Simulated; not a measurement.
System: rutile-type SnO$_{2}$, space group P4_2/mnm, 6 atoms in the cell; at the first point, a = 4.769 Å, c = 3.212 Å (tetragonal axes), relaxed at zero pressure beforehand. The cell is squeezed to set volumes, with shape and atoms relaxed at each and kept in this structure, whether or not it stays the stable one. Method: PBEsol, all-electron LAPW, no spin polarisation, no spin-orbit coupling, 8×8×11 k mesh, Fermi-Dirac smearing of 0.1 eV.

### How will the gap change from 0 GPa to 265 GPa?

The gap grows from 0.92 eV at 0 GPa to 5.57 eV at 265 GPa.

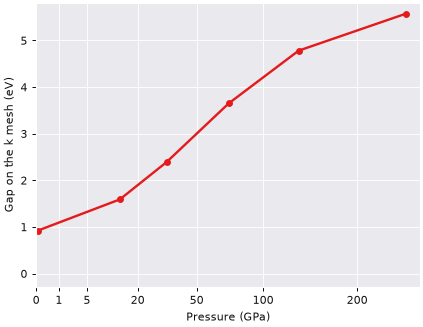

Smallest gap on the k mesh (the pressure axis goes as the square root).

| pressure | gap (eV) | V/V0 |
| --- | --- | --- |
| 0 GPa | 0.92 | 1.00 |
| 14 GPa | 1.59 | 0.94 |
| 33 GPa | 2.39 | 0.88 |
| 72 GPa | 3.65 | 0.80 |
| 134 GPa | 4.78 | 0.72 |
| 265 GPa | 5.57 | 0.62 |

LDA, GGA and most meta-GGA functionals understate gaps. A mesh with an odd division misses points of the zone boundary, where band edges can lie.

Cost: 6 timed runs behind this (inputs of 6 atoms) needed 2.7 to 4.1 min of wall time each (median 3.3 min), on 2 threads of Intel Xeon at 2.5 GHz (Skylake/Cascade Lake). The hosts were shared, so the times are rough. The program was a development build.
